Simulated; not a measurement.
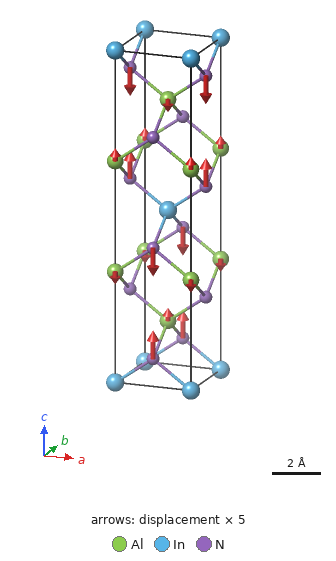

A relaxation of a crystal of Al$_{2}$InN$_{3}$ (a generated structure, set up in I-4m2) (coarse preliminary run). The starting structure is drawn; red arrows show the displacements (the part carried along by the change of the cell is left out), magnified 5 times.

The picture is a ball-and-stick view of the conventional cell (2 times the calculation's cell), seen slightly off an axis. Lengths and directions refer to the drawn axes.

These are results of an electronic-structure code, DFT PBE, scalar-relativistic, plane waves, PAW, not measurements. Set-up: plane-wave cutoff 420 eV; k-point mesh 8 × 8 × 8; occupations gaussian; smearing width 0.1 eV; no spin polarisation; cell and atoms relaxed; force threshold 0.04 eV/Å; at most 70 steps.

Which element moves most?

Answer. Nitrogen: up to 0.25 Å, against 0.11 Å for aluminium.

What happened in the run?

Answer. After 4 accepted moves (5 points after the start) the energy has fallen by 298 meV per atom. The largest force component goes from 3 to 0.0077 eV/Å. Pressure: −16.81 GPa at the start and −0.34 GPa at the end. At 1 point the geometry stayed and the basis and grid were re-selected for the new cell (energy shift of 2.6 meV per atom at most each time). The largest moves relative to the cell, 0.25 Å, are those of N atoms. Largest moves by element: N 0.25 Å, Al 0.11 Å. In stays in place. The drawn cell changes as follows: a = b 3.456 → 3.259 Å (−5.7 %), c 14.665 → 13.881 Å (−5.3 %); the volume changes by −15.9 %. Some distances before and after: Al–N 2.117 → 1.922 Å, In–N 2.117 → 2.154 Å. Among the angles between lasting bonds that change: N–In–N 109.5° → 98.3°, In–N–In 109.5° → 98.3°, Al–N–Al 109.5° → 116.0°. The space group stays I-4m2 (No. 119).

Run time: the PBE cell relaxation behind this (6 atoms in its input) needed 61 s on one thread of Arm Neoverse V2, with a peak memory of 0.39 GiB. The command was `dft run input.yaml --threads 1 --pin off --max-ram 2560MiB --backend cpu --events-out ev --progress --plain --runs-dir out`. The host was shared, so the time is rough. The program was a development build.
